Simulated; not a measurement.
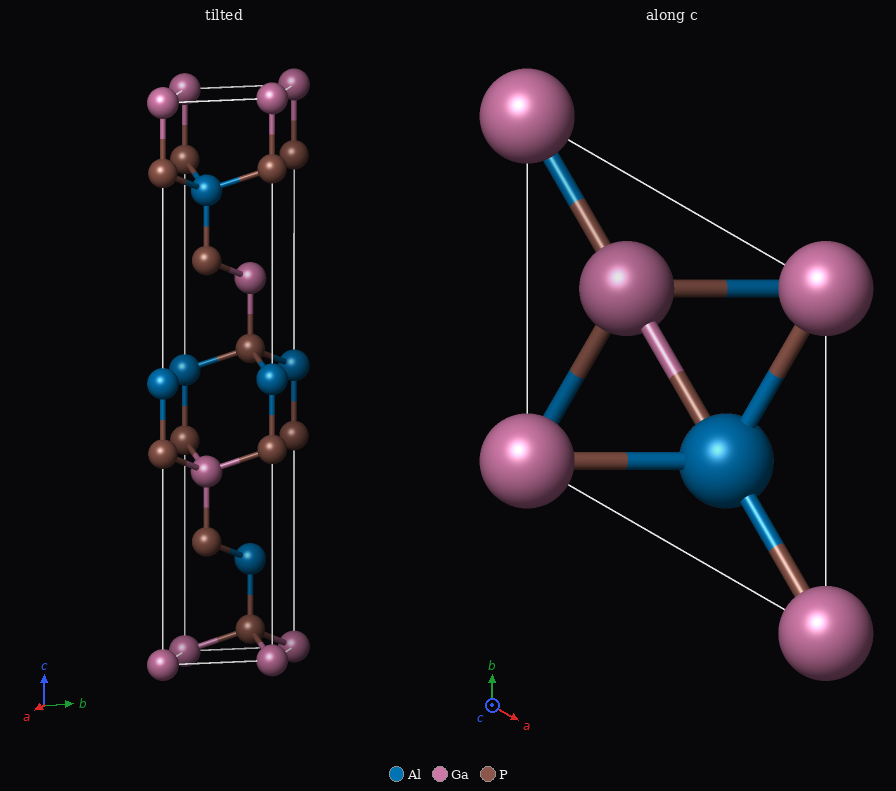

View slightly off an axis and along the c axis, drawn as a ball-and-stick model. Thin lines show the conventional unit cell, with boundary atoms drawn in all their periodic places. Cell: a = 3.89 Å, b = 3.89 Å, c = 19.08 Å, α = 90.00°, β = 90.00°, γ = 120.00°.

It goes back to a structure type filled with these elements by a generator (whether the compound takes this form wasn't checked). Earlier steps of the study, as a rule a relaxation of our own, may have changed the cell and positions, so they can lie some per cent off the listed ones. It went into a calculation with the program.

> Explain the picture.

Formula: AlGaP₂. The symmetry is that of R3m (No. 160), on a rhombohedral (trigonal R) lattice. The cell comprises 3 formula units: 3 Al, 3 Ga, 6 P. The neighbours of Al are four P in a tetrahedral arrangement at about 2.4 Å. The neighbours of Ga are four P in a tetrahedral arrangement at about 2.4 Å. P takes two kinds of site: 3a with three Ga and one Al in a tetrahedral arrangement (about 2.4 Å to Ga, 2.4 Å to Al); 3a with three Al and one Ga in a tetrahedral arrangement (about 2.4 Å to Al, 2.4 Å to Ga). The bonds build a three-dimensional framework.

Results below were computed with DFT r2SCAN, scalar-relativistic, plane waves, PAW; the settings were a kinetic-energy cutoff of 500 eV, k-points about 0.16 Å⁻¹ apart, Gaussian smearing of 0.02 eV, no spin polarisation.

> What is the band gap, if any?

A semiconductor at this level, with a gap of 1.92 eV, indirect.

> How charged are the atoms, by the Bader scheme?

Al +2.18 e; Ga +0.91 e; P -1.86 to -1.23 e.

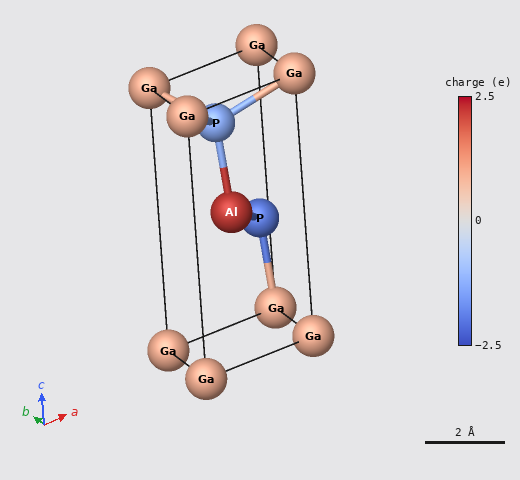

The atoms coloured by those charges. The run's cell of 4 atoms is drawn in a reduced setting, so axes and origin can differ from the first picture.

> Do the forces and the stress vanish for this geometry?

No. The largest force is 0.07 eV/Å, on P. The pressure is -1.9 GPa, so the cell would contract.

Timing: the r2SCAN single point behind this (4 atoms in its input) needed 2.5 min of wall time on one thread of Intel Xeon 6975P-C (Granite Rapids), with a peak memory of 1.2 GiB. The command was `dft run input.yaml --threads 1 --pin off --max-ram 3072MiB --backend cpu --events-out ev --progress --plain --runs-dir out`. The host was shared, and the program was a development build.
